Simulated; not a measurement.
**Two runs on WS3**

System: WS3 (Pm-3m, 4 atoms in the cell).
Method of run 1: DFT PBEsol, scalar-relativistic, plane waves, PAW, no spin polarisation.

Text and figures count atoms from 1; the logs count them from 0 in places.

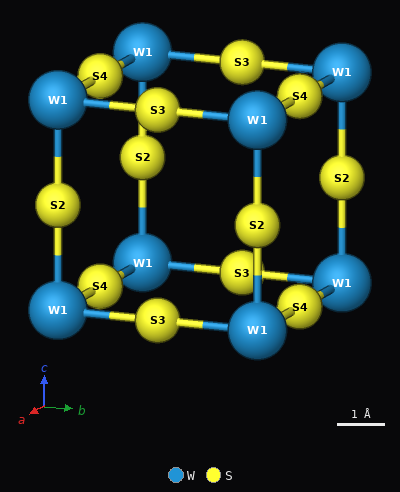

Figure 1. The starting structure (ball-and-stick view of the cell of the calculation, seen slightly off an axis; atoms are numbered from 1 in the order of the input). An atom can appear more than once, as a periodic image. Near neighbours in the periodic cell (some may lie outside the picture): W has 6 S at 2.32 Å; S has 2 W at 2.32 Å.

**Input file, run 1**
```yaml
crystal:
  lattice:
    - [4.6369163511, 0.0, 0.0]
    - [0.0, 4.6369163511, 0.0]
    - [0.0, 0.0, 4.6369163511]
  atoms:
    - { symbol: W, position: [0.0, 0.0, 0.0] }
    - { symbol: S, position: [0.0, 0.0, 0.5] }
    - { symbol: S, position: [0.0, 0.5, 0.0] }
    - { symbol: S, position: [0.5, 0.0, 0.0] }
basis:
  ecutwfc: 420
kpoints:
  mp_grid: { grid: [10, 10, 10] }
hamiltonian:
  xc: pbesol
scf:
  occupations: { method: fermi_dirac, width: 0.15 }
output:
  forces: true
  stress: true
  eigenvalues: true
relax:
  adjacent_minimum: "off"
  f_tol: 0.001
  max_steps: 60
  cell: { stress_tol: 0.01 }
```

Launched with:
```bash
dft run input.yaml --threads 2 --pin off --max-ram 6144MiB --backend cpu --events-out ev --progress --plain --runs-dir out
```

Hardware: 2 threads of Intel Xeon @ 2.50GHz (Skylake/Cascade Lake), 189 GiB of memory available, shared host.

**Output, shortened to warnings, some set-up lines, iterations and results (run 1)**
```
Basis set: ecut = 420 eV, 1935 PW (Γ), exchange–correlation on 64×64×64 points (8 copies of the dense FFT grid, shifted against one another)
Symmetry: 48 space group operations
k-points: 56 of 1000
Initial density: superposition of atomic densities (neutral atoms: chi_scale 0, normalization atom), corrected by the library's trained network
[...]
SCF iter   1: F=—  HF=-12911.509112 eV  |F-HF|=—  |Δ(HF+E_count)|=         —  Δρ=1.32e-2  dr2=3.77e-1  ethr=1.77e-3  ⟨swp⟩=5.7  Hψ=13680  notcnv=0  defer=55
SCF iter   2: F=—  HF=-12911.464878 eV  |F-HF|=—  |Δ(HF+E_count)|=   4.42e-2  Δρ=6.81e-3  dr2=1.02e-1  ethr=1.18e-3  ⟨swp⟩=2.3  Hψ=2630  notcnv=0  defer=79
SCF iter   3: F=—  HF=-12911.449052 eV  |F-HF|=—  |Δ(HF+E_count)|=   1.58e-2  Δρ=7.59e-4  dr2=9.99e-4  ethr=3.17e-4  ⟨swp⟩=2.0  Hψ=1748  notcnv=0  defer=79
SCF iter   4: F=—  HF=-12911.448927 eV  |F-HF|=—  |Δ(HF+E_count)|=   1.25e-4  Δρ=9.73e-5  dr2=7.76e-6  ethr=3.12e-6  ⟨swp⟩=2.5  Hψ=2054  notcnv=0  defer=79
SCF iter   5: F=—  HF=-12911.449102 eV  |F-HF|=—  |Δ(HF+E_count)|=   1.76e-4  Δρ=8.91e-6  dr2=8.08e-8  ethr=3.13e-10  ⟨swp⟩=10.0  Hψ=9077  notcnv=0
[... 17 lines ...]
SCF iter   3: F=—  HF=-12911.449246 eV  |F-HF|=—  |Δ(HF+E_count)|=  1.76e-10  Δρ=6.30e-7  dr2=1.07e-10  ethr=5.54e-12  ⟨swp⟩=1.0  Hψ=1456  notcnv=0
SCF iter   4: F=—  HF=-12911.449246 eV  |F-HF|=—  |Δ(HF+E_count)|=  3.46e-11  Δρ=1.48e-7  dr2=2.66e-11  ethr=1.00e-12  ⟨swp⟩=2.5  Hψ=2367  notcnv=0
SCF iter   5: F=-12911.449246 eV  HF=-12911.449246 eV  |F-HF|=1.82e-12  |Δ(HF+E_count)|=  3.64e-12  Δρ=2.79e-8  dr2=1.30e-12  ethr=1.00e-12  ⟨swp⟩=6.0  Hψ=6655  notcnv=0
SCF 4 converged in 5 iterations: F = -12911.449246 eV  dr2 = 1.30e-12
relax step   4: F+E_penalty+E_count = -12911.44924597 eV  Δ(F+E_penalty+E_count) = -2.120e-5 eV  max|allowed force component| = 1.134e-30 eV/Å  Δτ_max = 0.0000 Å  P = -0.000 …
basis re-selected at this cell: Δ(F+E_penalty+E_count) = -2.120e-5 eV, ΔP = +0.000 GPa vs the last step (what re-selecting the basis moved, of the pressure what is left beyond the Pulay correction that the steps carried, after the strain that the cell walked since its last selection, with what the …
SCF converged after 5 iterations
Free energy (F): -12911.449246 eV
Harris-Foulkes:  -12911.449246 eV  (|F-HF|=1.82e-12)
Internal energy: -12911.281320 eV  (E = F + TS)
E sigma→0 (E₀):  -12911.365283 eV
Entropy (-TS):   -0.167926 eV (-41.982 meV/atom)
Fermi energy:    5.565260 eV
--- Per-component energies (eV) ---
  E_band       = -342.934141
  E_kinetic    = 769.003712
  E_local      = -2280.840817  (includes V_loc(G=0)·N_el)
  E_nonlocal   = 88.134990
  E_hartree    = 859.888857
  E_xc         = -551.026601
  E_vxc        = -497.251769  (∫ρ·V_xc dr)
  E_paw        = -10188.255969  (= ΣΔE_a)
  E_vpaw       = -141.757956  (= ΣTr[D̂ρ^β])
  E_aug_tail   = -0.000054  (compensation charges beyond the density's cutoff)
  E_ewald      = -1608.593079
  E_core_change = 0.407640  (= ΣΔE_core)
  E_smearing   = -0.167926  (= −TS)
  E_closure    = 0.000000  (closes the sum)
  Σ components = -12911.449246   (vs F -12911.449246, Δ=0.00e0)
--- Forces (eV/Å), atoms counted from 1 ---
  atom   1  W      0.00000000     0.00000000    -0.00000000
  atom   2  S      0.00000000    -0.00000000    -0.00000000
  atom   3  S     -0.00000000    -0.00000000     0.00000000
  atom   4  S     -0.00000000    -0.00000000     0.00000000
  max |Σ_I F_I| component: 7.23e-31 eV/Å
--- Stress (GPa, compression-positive) ---
       -0.000120      -0.000000      -0.000000
       -0.000000      -0.000120       0.000000
       -0.000000       0.000000      -0.000120
  P = ⅓ Tr σ = -0.0001 GPa (-0.001 kbar)
--- Relaxed structure (3 steps of the walk, 3 accepted, 1 SCFs on fresh bases) ---
  F+E_penalty+E_count = -12911.44924597 eV   max|allowed force component| = 1.134e-30 eV/Å   (the final SCF, on the basis selected at the relaxed cell)
  cell:  # Å, volume = 99.9085 Å³
    - [4.640172637906837, 1.2839532962581572e-34, -1.6049416203226965e-35]
    - [3.209883240645393e-35, 4.640172637906837, 0.0]
    - [-1.6049416203226965e-35, 0.0, 4.640172637906837]
  atoms:
[...]
```

For run 2 the input was changed thus:
```diff
-  occupations: { method: fermi_dirac, width: 0.15 }
+  occupations: { method: gaussian, width: 0.1 }
+  write_density: true
+  write_potential: true
+  elf: true
+  volumetric_format: npy
-  f_tol: 0.001
-  max_steps: 60
-  cell: { stress_tol: 0.01 }
+  f_tol: 0.005
+  max_steps: 80
+  cell: { stress_tol: 0.05 }
```

How does run 2 compare with run 1?

The total energy of run 2 is 4.4 meV per atom lower, which comes with the changed settings and measures no stability. The volume per atom goes from 24.98 to 24.92 Å³. The SCF takes 12 iterations over all geometry steps against 19. On the same kind of shared host run 2 took about 0.47 times as long.

**Output, shortened to warnings, some set-up lines, iterations and results (run 2)**
```
Basis set: ecut = 420 eV, 1935 PW (Γ), exchange–correlation on 64×64×64 points (8 copies of the dense FFT grid, shifted against one another)
Symmetry: 48 space group operations
k-points: 56 of 1000
Initial density: superposition of atomic densities (neutral atoms: chi_scale 0, normalization atom), corrected by the library's trained network
[...]
SCF iter   1: F=—  HF=-12911.435439 eV  |F-HF|=—  |Δ(HF+E_count)|=         —  Δρ=1.18e-2  dr2=2.99e-1  ethr=1.77e-3  ⟨swp⟩=5.8  Hψ=5853  notcnv=0
SCF iter   2: F=—  HF=-12911.387602 eV  |F-HF|=—  |Δ(HF+E_count)|=   4.78e-2  Δρ=3.64e-3  dr2=1.95e-2  ethr=9.34e-4  ⟨swp⟩=2.1  Hψ=2203  notcnv=0
SCF iter   3: F=—  HF=-12911.383946 eV  |F-HF|=—  |Δ(HF+E_count)|=   3.66e-3  Δρ=1.31e-3  dr2=1.42e-3  ethr=6.09e-5  ⟨swp⟩=2.3  Hψ=1585  notcnv=0
SCF iter   4: F=—  HF=-12911.383845 eV  |F-HF|=—  |Δ(HF+E_count)|=   1.01e-4  Δρ=1.67e-4  dr2=3.70e-5  ethr=4.43e-6  ⟨swp⟩=2.0  Hψ=1967  notcnv=0
SCF iter   5: F=—  HF=-12911.384044 eV  |F-HF|=—  |Δ(HF+E_count)|=   2.00e-4  Δρ=5.16e-5  dr2=3.81e-6  ethr=1.16e-7  ⟨swp⟩=2.0  Hψ=1690  notcnv=0
[... 6 lines ...]
SCF iter   3: F=—  HF=-12911.384046 eV  |F-HF|=—  |Δ(HF+E_count)|=   3.42e-9  Δρ=1.08e-6  dr2=2.26e-9  ethr=1.58e-11  ⟨swp⟩=2.5  Hψ=1734  notcnv=0
SCF iter   4: F=—  HF=-12911.384046 eV  |F-HF|=—  |Δ(HF+E_count)|=   3.66e-9  Δρ=4.79e-7  dr2=1.18e-10  ethr=7.07e-12  ⟨swp⟩=2.0  Hψ=1792  notcnv=0
SCF iter   5: F=-12911.384046 eV  HF=-12911.384046 eV  |F-HF|=5.82e-11  |Δ(HF+E_count)|=  1.24e-10  Δρ=1.96e-7  dr2=3.63e-11  ethr=1.00e-12  ⟨swp⟩=6.7  Hψ=5612  notcnv=0
SCF 2 converged in 5 iterations: F = -12911.384046 eV  dr2 = 3.63e-11
relax step   2: F+E_penalty+E_count = -12911.38404641 eV  Δ(F+E_penalty+E_count) = -8.744e-9 eV  max|allowed force component| = 2.753e-30 eV/Å  Δτ_max = 0.0000 Å  P = +0.003 …
basis re-selected at this cell: Δ(F+E_penalty+E_count) = -8.744e-9 eV, ΔP = +0.000 GPa vs the last step (what re-selecting the basis moved, of the pressure what is left beyond the Pulay correction that the steps carried, after the strain that the cell walked since its last selection, with what the …
SCF converged after 5 iterations
Free energy (F): -12911.384046 eV
Harris-Foulkes:  -12911.384046 eV  (|F-HF|=5.82e-11)
Internal energy: -12911.381894 eV  (E = F + TS)
E sigma→0 (E₀):  -12911.382970 eV
Entropy (-TS):   -0.002152 eV (-0.538 meV/atom)
Fermi energy:    5.568633 eV
--- Per-component energies (eV) ---
  E_band       = -342.564742
  E_kinetic    = 769.007692
  E_local      = -2279.086513  (includes V_loc(G=0)·N_el)
  E_nonlocal   = 88.106741
  E_hartree    = 859.246709
  E_xc         = -551.094789
  E_vxc        = -497.341420  (∫ρ·V_xc dr)
  E_paw        = -10188.246603  (= ΣΔE_a)
  E_vpaw       = -141.744438  (= ΣTr[D̂ρ^β])
  E_aug_tail   = -0.000054  (compensation charges beyond the density's cutoff)
  E_ewald      = -1609.722717
  E_core_change = 0.407640  (= ΣΔE_core)
  E_smearing   = -0.002152  (= −TS)
  E_closure    = 0.000000  (closes the sum)
  Σ components = -12911.384046   (vs F -12911.384046, Δ=0.00e0)
--- Forces (eV/Å), atoms counted from 1 ---
  atom   1  W     -0.00000000     0.00000000    -0.00000000
  atom   2  S      0.00000000     0.00000000    -0.00000000
  atom   3  S      0.00000000    -0.00000000    -0.00000000
  atom   4  S      0.00000000    -0.00000000     0.00000000
  max |Σ_I F_I| component: 1.58e-30 eV/Å
--- Stress (GPa, compression-positive) ---
        0.002614       0.000000       0.000000
       -0.000000       0.002614       0.000000
        0.000000       0.000000       0.002614
  P = ⅓ Tr σ = 0.0026 GPa (0.026 kbar)
--- Relaxed structure (1 steps of the walk, 1 accepted, 1 SCFs on fresh bases) ---
  F+E_penalty+E_count = -12911.38404641 eV   max|allowed force component| = 2.753e-30 eV/Å   (the final SCF, on the basis selected at the relaxed cell)
  cell:  # Å, volume = 99.6983 Å³
    - [4.6369163511, 0.0, 0.0]
    - [0.0, 4.6369163511, 0.0]
    - [0.0, 0.0, 4.6369163511]
  atoms:
    - { symbol: W, position: [0.0, 0.0, 0.0] }
    - { symbol: S, position: [0.0, 0.0, 0.5] }
    - { symbol: S, position: [0.0, 0.5, 0.0] }
    - { symbol: S, position: [0.5, 0.0, 0.0] }
```

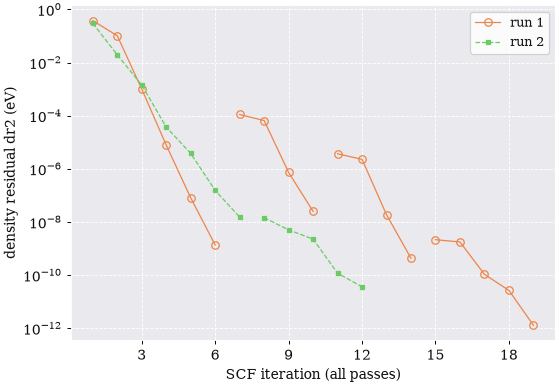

Figure 2. Convergence of the two runs: density residual dr2 against the SCF iteration. A break in a curve parts two SCF passes. Run 1 takes 19 iterations in all, and run 2 takes 12.

**The two runs side by side**

| quantity | run 1 | run 2 |
| --- | --- | --- |
| outcome | converged | converged |
| free energy per atom (eV) | −3227.8623 | −3227.8460 |
| energy per atom, smearing taken to zero (eV) | −3227.8413 | −3227.8457 |
| gap on the mesh (eV) | 0.00 | 0.00 |
| pressure (GPa) | 0.00 | 0.00 |
| volume per atom (Å³) | 24.98 | 24.92 |
| largest force (eV/Å) | 0.000 | 0.000 |
| SCF iterations | 19 | 12 |
| irreducible k-points | 56 | 56 |
| wall time (shared host) | 40 s | 19 s |

For both runs: Spin–orbit coupling is left out, which matters for W. For run 1: Results are sensitive to the k-point mesh.
